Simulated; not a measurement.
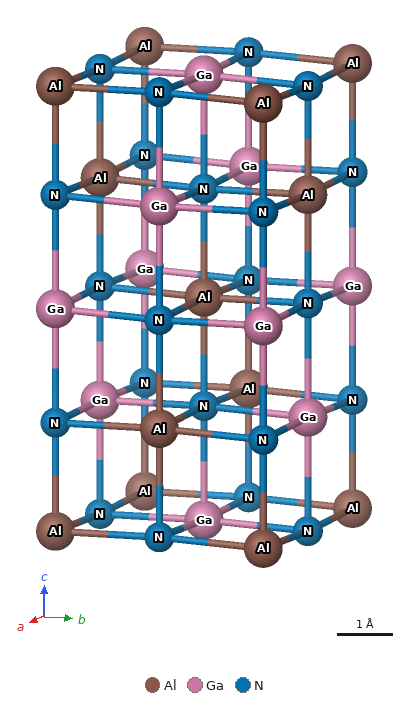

The structure (ball-and-stick view of the cell 2 times as large as that of the calculation, set on its symmetry axes, seen slightly off an axis).

# Band-structure calculation, with input and output: AlGaN$_{2}$

The run: band-structure calculation of AlGaN$_{2}$ (8 atoms in the cell). Method and program: DFT, r2SCAN+rVV10, plane waves, PAW, no spin polarisation.

The structure was built on a prototype by a generator; it need not be a known phase. The geometry comes from this level: r2scan-rvv10.

## Input
```yaml
crystal:
  lattice:
    - [-2.0612763814, 2.0612763814, 4.1338677604]
    - [2.0612763814, -2.0612763814, 4.1338677604]
    - [2.0612763814, 2.0612763814, -4.1338677604]
  atoms:
    - { symbol: Al, position: [0.0, 0.0, 0.0] }
    - { symbol: Al, position: [0.75, 0.25, 0.5] }
    - { symbol: Ga, position: [0.25, 0.75, 0.5] }
    - { symbol: Ga, position: [0.5, 0.5, 0.0] }
    - { symbol: "N", position: [0.244109488, 0.244109488, 0.0] }
    - { symbol: "N", position: [-0.005890512, 0.494109488, 0.5] }
    - { symbol: "N", position: [0.755890512, 0.755890512, 0.0] }
    - { symbol: "N", position: [0.505890512, 1.005890512, 0.5] }
kpoints:
  mp_grid: { grid: [10, 10, 10] }
  band_path:
    path:
      - [0.0, 0.0, 0.0]
      - [0.0, 0.0, 0.5]
      - [0.25, 0.25, 0.25]
      - [0.0, 0.5, 0.0]
      - [0.5, 0.5, -0.5]
      - [0.3121583251, 0.6878416749, -0.3121583251]
      - [-0.3121583251, 0.3121583251, 0.3121583251]
      - [-0.1243166501, 0.1243166501, 0.5]
      - [0.5, 0.5, -0.1243166501]
    npoints: 1
hamiltonian:
  xc: r2scan
  dispersion: rvv10
scf:
  occupations: { method: fermi_dirac, width: 0.03 }
  n_extra_bands: 6
output:
  forces: true
  stress: true
  eigenvalues: true
```

Run on 4 threads of Intel Xeon @ 2.50GHz (Skylake/Cascade Lake), 12 GiB of memory available, shared host.

Launch command:
```bash
dft run input.yaml --threads 4 --pin off --max-ram 4608MiB --backend cpu --events-out ev --progress --plain --runs-dir out
```

## Output
```
scf.n_extra_bands = 6 over 26 filled bands (N_el = 52.0): the run solves 32 bands
Engine: dft, x86_64-unknown-linux-gnu
Pseudopotentials: kind: paw
Pseudopotential: Al, paw, valence charge 3, recommended cutoff 500 eV (meta_gga), Al.paw
Pseudopotential: Ga, paw, valence charge 13, recommended cutoff 500 eV (meta_gga), Ga.paw
Pseudopotential: N, paw, valence charge 5, recommended cutoff 500 eV (meta_gga), N.paw
Functional definition: r2SCAN+rVV10
  parameter k0 = 0.174
  parameter k1 = 0.065
  parameter a1 = 4.9479
  exchange = r2scan_x(k0 = k0, k1 = k1, a1 = a1)
  correlation = r2scan_c + rvv10(11.95, 0.0093)
Crystal: 8 atoms, lattice volume = 70.257 Å³
Basis set: ecut = 500 eV, 1791 PW (Γ), exchange–correlation on 180×180×180 points (64 copies of the dense FFT grid, shifted against one another)
Bands: 32, of which v1, the nominal top of the filled ones, is band 26 counted from 1 (25 counted from 0)
Symmetry: 16 space group operations
Space group: I41/amd (ITA 141), of the structure as read, at distance tolerance 4.1e-5 Å
k-points: 102 of 1000
Non-local potential: Al, projectors of the file, l = 0: 2, l = 1: 2, l = 2: 1
Non-local potential: Ga, projectors of the file, l = 0: 2, l = 1: 2, l = 2: 3, l = 3: 1
Non-local potential: N, projectors of the file, l = 0: 2, l = 1: 2, l = 2: 1
PAW form: soft (Blöchl's): semilocal exchange-correlation on the pseudo side does not see the compensation charge
rVV10 density: all electrons in the spheres
PAW frozen core: Al, regenerated for the run's functional (the file was generated under x = pbe(κ = 0.804, μ = 0.2195149727645171), c = pbe(β = 0.06672455060314922))
PAW frozen core: Ga, regenerated for the run's functional (the file was generated under x = pbe(κ = 0.804, μ = 0.2195149727645171), c = pbe(β = 0.06672455060314922))
PAW frozen core: N, regenerated for the run's functional (the file was generated under x = pbe(κ = 0.804, μ = 0.2195149727645171), c = pbe(β = 0.06672455060314922))
PAW one-centre angular grid: Al, 302 points (default); XC on 160 Gauss nodes
PAW one-centre angular grid: Ga, 590 points (default); XC on 160 Gauss nodes
PAW one-centre angular grid: N, 302 points (default); XC on 160 Gauss nodes
Initial density: superposition of atomic densities (neutral atoms: chi_scale 0, normalization atom), corrected by the library's trained network
Initial wavefunctions: pseudopotential atomic-orbital guess
Functional: x = r2scan, c = r2scan + rvv10(b = 11.95, C = 0.0093); τ floored in thin density (d = 2e-4 eV/Å³)
SCF iter   1: F=—  HF=-10202.790736 eV  |F-HF|=—  |Δ(HF+E_count)|=         —  Δρ=1.21e-2  dr2=4.21e-2  dr2_τ=4.98e-1  ethr=1.77e-3  ⟨swp⟩=10.1  Hψ=16802  notcnv=0
preconditioner: auto → none  [insulator: Δε(μ)=2.735 eV  Ē_g=17.078 eV  σ=0.030 eV  W_gap=1.00  n_scr=14 (ndim 8)  ℏωp=31.9 eV  f_vac=0.000  D(μ)=0.00/eV (n_scr^D=0)  ε∞_Penn≈4.5]
SCF iter   2: F=—  HF=-10203.173537 eV  |F-HF|=—  |Δ(HF+E_count)|=   3.83e-1  Δρ=6.20e-3  dr2=1.73e-2  dr2_τ=3.64e-4  ethr=8.09e-5  ⟨swp⟩=3.1  Hψ=7568  notcnv=0  defer=176
SCF iter   3: F=—  HF=-10203.173965 eV  |F-HF|=—  |Δ(HF+E_count)|=   4.28e-4  Δρ=3.63e-3  dr2=3.53e-3  dr2_τ=4.54e-4  ethr=3.33e-5  ⟨swp⟩=2.0  Hψ=5771  notcnv=0  defer=176
SCF iter   4: F=—  HF=-10203.173640 eV  |F-HF|=—  |Δ(HF+E_count)|=   3.25e-4  Δρ=6.30e-4  dr2=1.84e-4  dr2_τ=7.85e-5  ethr=6.79e-6  ⟨swp⟩=2.5  Hψ=5880  notcnv=0  defer=176
SCF iter   5: F=—  HF=-10203.173624 eV  |F-HF|=—  |Δ(HF+E_count)|=   1.58e-5  Δρ=1.70e-4  dr2=2.07e-5  dr2_τ=1.34e-6  ethr=3.53e-7  ⟨swp⟩=2.0  Hψ=5707  notcnv=0  defer=176
SCF iter   6: F=—  HF=-10203.173622 eV  |F-HF|=—  |Δ(HF+E_count)|=   2.14e-6  Δρ=7.57e-5  dr2=3.80e-6  dr2_τ=3.49e-7  ethr=3.98e-8  ⟨swp⟩=2.0  Hψ=5714  notcnv=0  defer=176
SCF iter   7: F=—  HF=-10203.173622 eV  |F-HF|=—  |Δ(HF+E_count)|=   2.58e-7  Δρ=3.78e-5  dr2=1.00e-6  dr2_τ=1.49e-8  ethr=7.31e-9  ⟨swp⟩=2.0  Hψ=5255  notcnv=0  defer=176
SCF iter   8: F=—  HF=-10203.173621 eV  |F-HF|=—  |Δ(HF+E_count)|=   1.14e-7  Δρ=1.39e-5  dr2=1.42e-7  dr2_τ=3.39e-9  ethr=1.93e-9  ⟨swp⟩=2.0  Hψ=4035  notcnv=0  defer=176
SCF iter   9: F=-10203.173621 eV  HF=-10203.173621 eV  |F-HF|=2.60e-9  |Δ(HF+E_count)|=   1.84e-8  Δρ=2.48e-6  dr2=4.73e-9  dr2_τ=1.09e-10  ethr=1.92e-10  ⟨swp⟩=10.8  Hψ=12938  notcnv=0
SCF 1 converged in 9 iterations: F = -10203.173621 eV  dr2 = 4.73e-9
  greatest PAW one-centre occupation: 0.997 electrons in one spin orbital (limit 2), on the Ga atom at site 3 (counted from 0), in its partial waves of l = 2
```

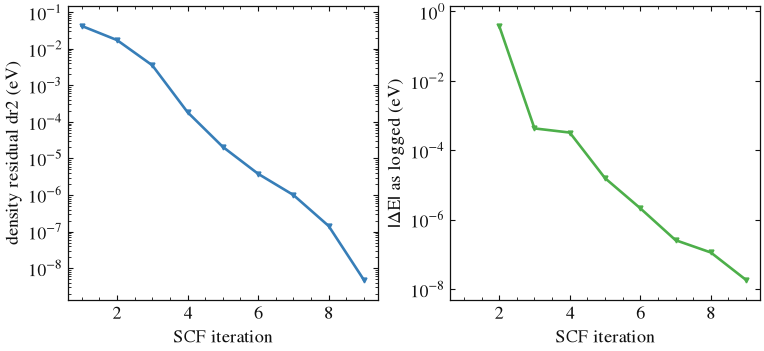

Convergence of the self-consistent field: density residual dr2 and size of the energy change against the SCF iteration. The residual falls at every step.

```
NSCF: frozen V_eff on 9 k-points
SCF converged after 9 iterations
Free energy (F): -10203.173621 eV
Harris-Foulkes:  -10203.173621 eV  (|F-HF|=2.60e-9)
Internal energy: -10203.173621 eV  (E = F + TS)
E sigma→0 (E₀):  -10203.173621 eV
Fermi energy:    13.545841 eV
--- Per-component energies (eV) ---
  E_band       = 137.248985
  E_kinetic    = 825.309430
  E_local      = -4286.704870  (includes V_loc(G=0)·N_el)
  E_nonlocal   = 1065.717847
  E_hartree    = 1999.470821
  E_xc         = -439.998568
  E_vxc        = -528.084795  (∫ρ·V_xc dr)
  E_paw        = -5487.239554  (= ΣΔE_a)
  E_vpaw       = -965.995397  (= ΣTr[D̂ρ^β])
  E_aug_tail   = 0.000026  (compensation charges beyond the density's cutoff)
  E_vtau       = 28.066648  (kinetic-family band-sum trace: ∫τ·v_τ [+ j·A + Jᵃ·Aᵃ] dr)
  E_ewald      = -3878.184140
  E_core_change = -1.544614  (= ΣΔE_core)
  E_smearing   = -0.000000  (= −TS)
  E_closure    = 0.000000  (closes the sum)
  Σ components = -10203.173621   (vs F -10203.173621, Δ=0.00e0)
--- Forces (eV/Å), atoms counted from 1 ---
  atom   1  Al    -0.00000000     0.00000000    -0.00000000
  atom   2  Al     0.00000000     0.00000000     0.00000000
  atom   3  Ga     0.00000000    -0.00000000     0.00000000
  atom   4  Ga    -0.00000000     0.00000000    -0.00000000
  atom   5  N     -0.00000000    -0.00000000    -0.00440281
  atom   6  N     -0.00000000    -0.00000000    -0.00440281
  atom   7  N      0.00000000     0.00000000     0.00440281
  atom   8  N      0.00000000    -0.00000000     0.00440281
  max |Σ_I F_I| component: 6.29e-18 eV/Å
--- Stress (GPa, compression-positive) ---
        0.017496      -0.000000      -0.000000
       -0.000000       0.017496       0.000000
       -0.000000       0.000000      -0.008197
  P = ⅓ Tr σ = 0.0089 GPa (0.089 kbar)
--- Band table (eV; the first three rows and the last of 102) ---
  k-point 0: bands = ["-6.1219", "-3.7669", "-3.5288", "-3.4985", "-2.1992", "-2.1992", "-2.1396", "-2.1395", "-2.0468", "-2.0468", "-2.0288", "-0.1886", "-0.1873", "-0.1322", "4.7514", "6.4977", "6.4977", "6.5239", "6.5239", "7.8894", "8.0468", "9.1552", "9.1552", "11.9290", "11.9290", "11.9404", "14.8905", "16.4039", "19.4483", "19.9043", "20.0556", "23.6376"]
  k-point 1: bands = ["-5.9847", "-3.7196", "-3.5040", "-3.4764", "-2.2099", "-2.1975", "-2.1515", "-2.1356", "-2.0703", "-2.0586", "-2.0189", "-0.4051", "-0.3606", "-0.2248", "4.8965", "5.8492", "5.8524", "6.9203", "6.9573", "8.4286", "8.6705", "8.8361", "9.2903", "11.2564", "11.7728", "11.9621", "15.4376", "16.9003", "19.9269", "20.0362", "20.1627", "22.4710"]
  k-point 2: bands = ["-5.5838", "-3.5945", "-3.4253", "-3.4050", "-2.2360", "-2.1926", "-2.1839", "-2.1265", "-2.1104", "-2.0901", "-2.0166", "-0.9197", "-0.8966", "-0.3691", "4.9322", "4.9547", "5.3432", "7.1996", "8.0023", "8.0690", "9.6896", "9.6924", "9.9346", "9.9911", "11.2628", "12.0314", "16.4560", "17.8664", "20.3410", "20.4851", "21.2604", "21.3044"]
  k-point 101: bands = ["-4.7167", "-4.7167", "-3.7252", "-3.7252", "-2.2395", "-2.2395", "-2.0836", "-2.0836", "-1.9858", "-1.9858", "-1.9746", "-1.9746", "-0.0477", "-0.0477", "4.7338", "4.7338", "8.3523", "8.3523", "9.1008", "9.1008", "9.1744", "9.1744", "10.3463", "10.3463", "10.4593", "10.4593", "14.9603", "14.9603", "19.4658", "19.4658", "19.5714", "19.5714"]
```

## File bands.tsv
```
# k_distance	band_0	band_1	band_2	band_3	band_4	band_5	band_6	band_7	band_8	band_9	band_10	band_11	band_12	band_13	band_14	band_15	band_16	band_17	band_18	band_19	band_20	band_21	band_22	band_23	band_24	band_25	band_26	band_27	band_28	band_29	band_30	band_31
# fermi_ev = 13.545841
# lock_threshold_ev = 1e-6
# [0, 0, 0] at k_distance = 0.000000
# [0, 0, 0.5] at k_distance = 1.077702
# [0.25, 0.25, 0.25] at k_distance = 1.457684
# [0, 0.5, 0] at k_distance = 2.219734
# [0.5, 0.5, -0.5] at k_distance = 3.071267
# [0.3121583251, 0.6878416749, -0.3121583251] at k_distance = 3.643846
# [-0.3121583251, 0.3121583251, 0.3121583251] at k_distance = 4.493047
# [-0.1243166501, 0.1243166501, 0.5] at k_distance = 5.065627
# [0.5, 0.5, -0.1243166501] at k_distance = 5.914828
# levels_relative_to = fermi_ev
# free_energy_ev = -10203.173621
# largest_residual_norms_ev = 2.966e-4 3.040e-4 2.923e-4 3.228e-4 2.189e-3 2.811e-3 8.219e-4 9.209e-4 6.874e-4 9.123e-4 9.836e-4 6.435e-4 5.824e-4 5.452e-4 5.629e-4 5.915e-4 7.404e-4 8.856e-4 6.072e-4 6.609e-4 6.111e-4 1.246e-3 5.145e-4 1.285e-3 1.049e-3 1.062e-3 8.514e-4 8.340e-4 1.121e-3 1.938e-3 1.018e-3 1.693e-3
0.000000	-19.667713	-17.312762	-17.074671	-17.044329	-15.745073	-15.745073	-15.685421	-15.685302	-15.592678	-15.592678	-15.574661	-13.734452	-13.733136	-13.678019	-8.794457	-7.048111	-7.048111	-7.021978	-7.021978	-5.656463	-5.499055	-4.390603	-4.390603	-1.616818	-1.616818	-1.605464	1.344631	2.858030	5.902455	6.358466	6.509791	10.091714
1.077702	-17.126601	-17.126601	-16.479239	-16.479239	-15.907337	-15.907337	-15.837540	-15.837540	-15.645459	-15.645459	-15.623151	-15.623151	-15.431142	-15.431142	-9.904648	-9.904648	-7.309339	-7.309339	-5.396259	-5.396259	-2.551547	-2.551547	-1.997688	-1.997688	-1.438440	-1.438440	4.711756	4.711756	6.768056	6.768056	8.117935	8.117935
1.457684	-17.014068	-17.014068	-16.684432	-16.684432	-15.909566	-15.909566	-15.717827	-15.717827	-15.710563	-15.710563	-15.590770	-15.590770	-15.426991	-15.426991	-9.485421	-9.485421	-8.357066	-8.357066	-3.708825	-3.708825	-3.241609	-3.241609	-2.513361	-2.513361	-1.440181	-1.440181	5.767040	5.767040	6.058199	6.058199	7.681161	7.681161
2.219734	-17.999364	-17.756103	-17.312628	-16.367394	-15.775789	-15.775235	-15.766963	-15.742066	-15.716650	-15.614350	-15.551190	-15.536614	-14.973737	-14.019979	-7.910150	-7.634056	-6.745762	-6.416334	-6.248796	-6.138374	-4.252580	-3.812440	-3.802313	-3.574045	-2.563156	-2.044045	5.421547	5.489139	6.635159	7.307778	8.425879	8.447449
3.071267	-18.262531	-18.262531	-17.271088	-17.271088	-15.785359	-15.785359	-15.629432	-15.629432	-15.531674	-15.531674	-15.520477	-15.520477	-13.593588	-13.593588	-8.812064	-8.812064	-5.193549	-5.193549	-4.445045	-4.445045	-4.371480	-4.371480	-3.199498	-3.199498	-3.086543	-3.086543	1.414465	1.414465	5.919921	5.919921	6.025528	6.025528
3.643846	-17.741667	-17.694865	-17.505729	-16.746962	-15.801382	-15.788301	-15.766396	-15.664571	-15.653094	-15.603697	-15.522628	-15.464967	-15.313312	-13.791595	-7.757392	-7.140226	-6.945287	-6.295958	-6.020914	-5.417443	-4.722070	-4.676612	-3.620895	-3.550823	-2.073200	-2.018528	3.880714	4.728993	7.016696	7.381235	7.585005	7.908820
4.493047	-17.741667	-17.694865	-17.505729	-16.746962	-15.801382	-15.788301	-15.766396	-15.664571	-15.653094	-15.603697	-15.522628	-15.464967	-15.313312	-13.791595	-7.757392	-7.140226	-6.945287	-6.295958	-6.020914	-5.417443	-4.722070	-4.676612	-3.620895	-3.550823	-2.073200	-2.018528	3.880714	4.728993	7.016696	7.381235	7.585005	7.908820
5.065627	-17.213917	-17.213917	-16.819277	-16.819277	-15.850741	-15.850741	-15.780833	-15.780833	-15.641503	-15.641503	-15.594709	-15.594709	-15.211886	-15.211886	-9.320531	-9.320531	-7.262128	-7.262128	-5.269654	-5.269654	-3.060941	-3.060941	-2.211824	-2.211824	-1.918596	-1.918596	4.988945	4.988945	6.586909	6.586909	8.176243	8.176243
5.914828	-17.213917	-17.213917	-16.819277	-16.819277	-15.850741	-15.850741	-15.780833	-15.780833	-15.641503	-15.641503	-15.594709	-15.594709	-15.211886	-15.211886	-9.320531	-9.320531	-7.262128	-7.262128	-5.269654	-5.269654	-3.060941	-3.060941	-2.211824	-2.211824	-1.918596	-1.918596	4.988945	4.988945	6.586909	6.586909	8.176243	8.176243
```

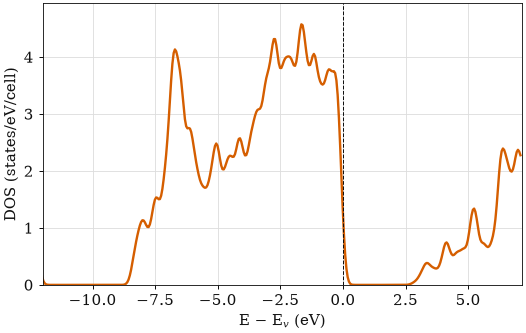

Density of states (the curve is built from the levels of the k mesh with Gaussians 0.3 eV wide, which also blur the band edges), with energies from the valence-band top. There is a gap of 2.78 eV on the k-point mesh. Small ripples come from the finite k-point mesh.

## Results in brief

```tsv
quantity	value
outcome	converged
space group (tolerance 0.01 Å)	I4₁/amd (141)
electrons treated	52
free energy	−10203.1736 eV
Fermi energy	13.546 eV
gap on the k-point mesh	2.78 eV
pressure	0.01 GPa
largest force (length of the vector)	0.004 eV/Å
wall time	19 s (CPU time 67 s)
peak memory	1 GiB
```
